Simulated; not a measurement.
Cu2Te (P6_3/mmc, No. 194): the geometry relaxed with DFT r2SCAN, scalar-relativistic, plane waves, PAW; the starting structure was generated, so it need not be a known form of this composition.

```cif
data_structure
_symmetry_space_group_name_H-M 'P6_3/mmc'
_symmetry_Int_Tables_number 194
_cell_length_a 4.2127
_cell_length_b 4.2127
_cell_length_c 7.5433
_cell_angle_alpha 90.000
_cell_angle_beta 90.000
_cell_angle_gamma 120.000
_cell_volume 115.93
loop_
_atom_site_label
_atom_site_type_symbol
_atom_site_symmetry_multiplicity
_atom_site_Wyckoff_symbol
_atom_site_fract_x
_atom_site_fract_y
_atom_site_fract_z
_atom_site_occupancy
Cu1 Cu 4 f 0.33333 0.66667 0.58917 1
Te1 Te 2 c 0.33333 0.66667 0.25000 1
```

Q: What will a map of the projected electrostatic potential along [210] show? Computed as the sum of neutral-atom potentials (tabulated electron scattering factors, B = 0.5 Å²) projected along the beam and smoothed by 0.25 Å; brighter is more positive. The display is stretched by a gamma of 0.7; percentages refer to the linear signal.

A: The columns repeat on a rectangular net of 2.11 × 3.77 Å (plane group p2mm). The brightest columns hold 1 Te per repeat; in falling brightness follow 1 Cu (about 60 %). Brightness is counted from the darkest point of the image. The closest visible columns (Cu and Te) are 1.21 Å apart in projection. Along the beam the structure repeats every 7.30 Å (by the cell; the image doesn't show it).

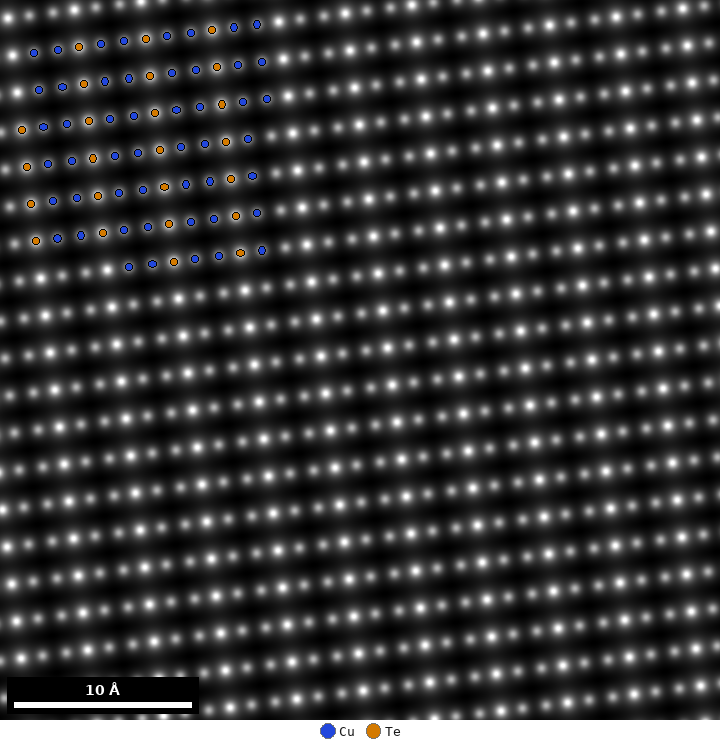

The simulated image, with the columns of the model marked in one corner.

Q: What mean inner potential do neutral atoms give for this crystal?

A: About 18 V (the sum of the forward scattering factors over the cell volume; bonding usually lowers the true value).

The r2SCAN cell relaxation behind this (6 atoms in its input) took 8.1 min of wall time on one thread (processor not recorded). The command was `dft run input.yaml --threads 1 --pin off --max-ram 2560MiB --backend cpu --events-out ev --progress --plain --runs-dir out`. The program was a development build.
